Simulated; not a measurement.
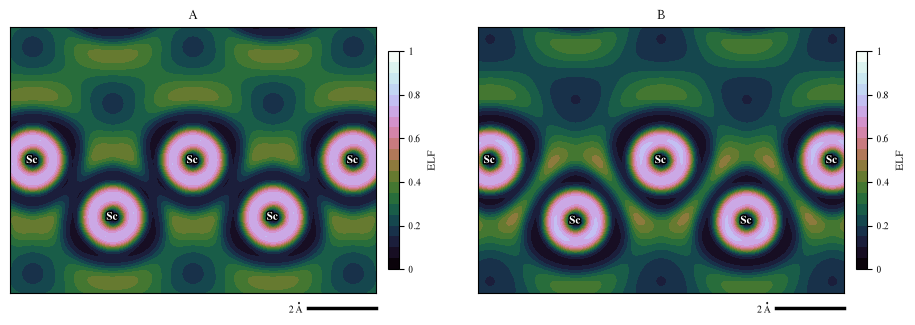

Sc. The electron localisation function of two cells that differ in size, on the (011̄) plane of each (indices in the axes of the calculation cell), at one length scale and on one colour scale: B has 45.0 Å³ an atom and A 37.0.

All numbers below come from DFT, RPBE, plane waves (420 eV) with PAW, scalar-relativistic.

In a PAW calculation such maps are meaningful between the atoms, not at the nuclei.

Question: What does the compression do to the bonding and the properties?

Answer: From the larger cell to the smaller, the shortest Sc–Sc contact goes from 3.08 to 2.89 Å, the ELF there from 0.30 to 0.15; the pressure goes from −0.9 to 0.6 GPa.

Timing: of two timed runs behind this (RPBE equation of state; inputs of 2 atoms), the shorter needed 2.5 s of wall time and the longer 3.2 s, on 2 threads (processor not recorded). The program was a development build.
